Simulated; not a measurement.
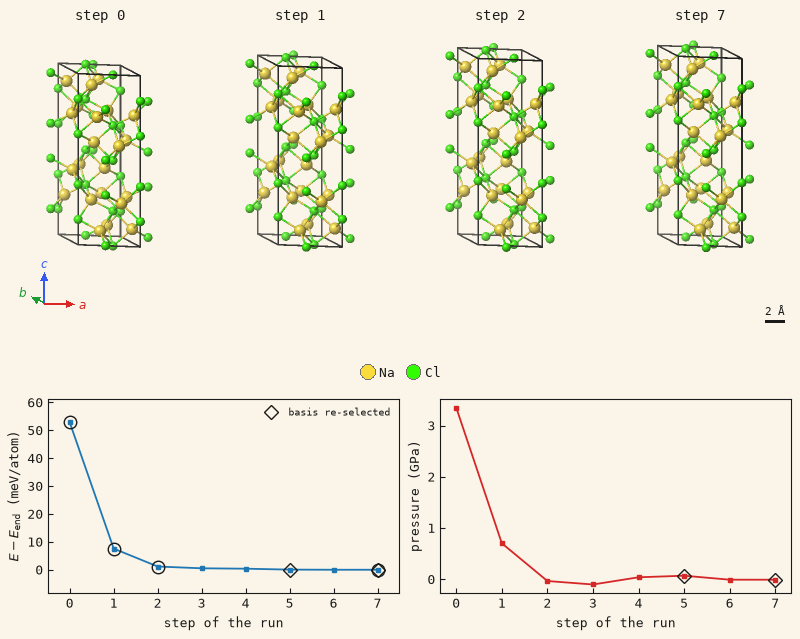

Frames of a relaxation of crystalline Na$_{3}$Cl$_{2}$ (built on the corundum_167 type), marked on the history of the run. Style: ball-and-stick. Shown: the conventional cell (3 times the calculation's cell), slightly off an axis. Lengths and directions refer to the drawn axes.

Case: anti-corundum type (R-3c, No. 167).

These are results of DFT PBE, scalar-relativistic, plane waves, PAW, not measurements.

Input
```yaml
crystal:
  lattice:
    - [3.4329609983, 1.9820209565, 6.2485045468]
    - [-3.4329609983, 1.9820209565, 6.2485045468]
    - [0.0, -3.9640419131, 6.2485045468]
  atoms:
    - { symbol: Na, position: [0.05625, 0.44375, 0.75] }
    - { symbol: Na, position: [0.75, 0.05625, 0.44375] }
    - { symbol: Na, position: [0.44375, 0.75, 0.05625] }
    - { symbol: Na, position: [0.94375, 0.55625, 0.25] }
    - { symbol: Na, position: [0.25, 0.94375, 0.55625] }
    - { symbol: Na, position: [0.55625, 0.25, 0.94375] }
    - { symbol: Cl, position: [0.85218, 0.85218, 0.85218] }
    - { symbol: Cl, position: [0.64782, 0.64782, 0.64782] }
    - { symbol: Cl, position: [0.14782, 0.14782, 0.14782] }
    - { symbol: Cl, position: [0.35218, 0.35218, 0.35218] }
basis:
  ecutwfc: 420
kpoints:
  mp_grid: { grid: [6, 6, 6] }
hamiltonian:
  xc: pbe
scf:
  occupations: { method: gaussian, width: 0.01 }
output:
  forces: true
  stress: true
  eigenvalues: true
relax:
  adjacent_minimum: "off"
  f_tol: 0.01
  max_steps: 80
  cell: { stress_tol: 0.05 }
```

Run as
```bash
dft run input.yaml --threads 1 --pin off --max-ram 2560MiB --backend cpu --events-out ev --progress --plain --runs-dir out
```

> What happens along the run?

The largest moves relative to the cell, 0.24 Å, are those of Cl7, Cl8, Cl9 and Cl10. Cl8 goes along +c. Largest moves by element: Cl 0.24 Å, Na 0.09 Å. Cell: a = b 6.866 → 7.033 Å (+2.4 %), c 18.746 → 20.652 Å (+10.2 %). Volume +15.6 %. Some distances before and after: Na1–Cl10 2.676 → 2.867 Å, Na1–Cl7 2.844 → 2.918 Å. Bond angles that change, for instance: Na1–Cl9–Na5 164.2° → 173.1°, Na1–Cl9–Na2 101.2° → 92.9°, Cl7–Na4–Cl8 120.4° → 127.1°. The space group stays R-3c (No. 167). Over 5 accepted moves (7 points after the start) the energy falls by 52.8 meV per atom. The largest force component goes from 0.32 to 0.00081 eV/Å. Pressure: 3.35 GPa at the start and −0.01 GPa at the end. The SCF was repeated twice at an unchanged geometry on a basis and grid sized afresh for the cell, which shifted the energy by 0.3 meV per atom at most. Cost: 3.5 min on 1 thread of Arm Neoverse V1, with other jobs on the host, peak memory 0.7 GiB. Energy changes below include the shifts from bases selected anew. From step 0 to 1: Cl atoms move most (0.16 Å), volume +11.1 %, energy −45.3 meV per atom. From step 1 to 2: Na and Cl atoms move most (0.03 Å), volume +4.2 %, energy −6.4 meV per atom. From step 2 to 7: Cl atoms move most (0.05 Å), volume −0.2 %, energy −1.2 meV per atom.

| step | E − E(0), meV/atom | largest force component, eV/Å | pressure, GPa | volume, Å³/atom | note |
| --- | --- | --- | --- | --- | --- |
| 0 | 0.00 | 0.3233 | 3.35 | 25.510 |  |
| 1 | -45.27 | 0.1028 | 0.70 | 28.353 |  |
| 2 | -51.69 | 0.0680 | -0.03 | 29.537 |  |
| 3 | -52.33 | 0.0202 | -0.10 | 29.594 |  |
| 4 | -52.47 | 0.0081 | 0.04 | 29.367 |  |
| 5 | -52.80 | 0.0081 | 0.07 | 29.367 | same geometry, new basis |
| 6 | -52.85 | 0.0008 | -0.01 | 29.486 |  |
| 7 | -52.85 | 0.0008 | -0.01 | 29.486 | same geometry, new basis |
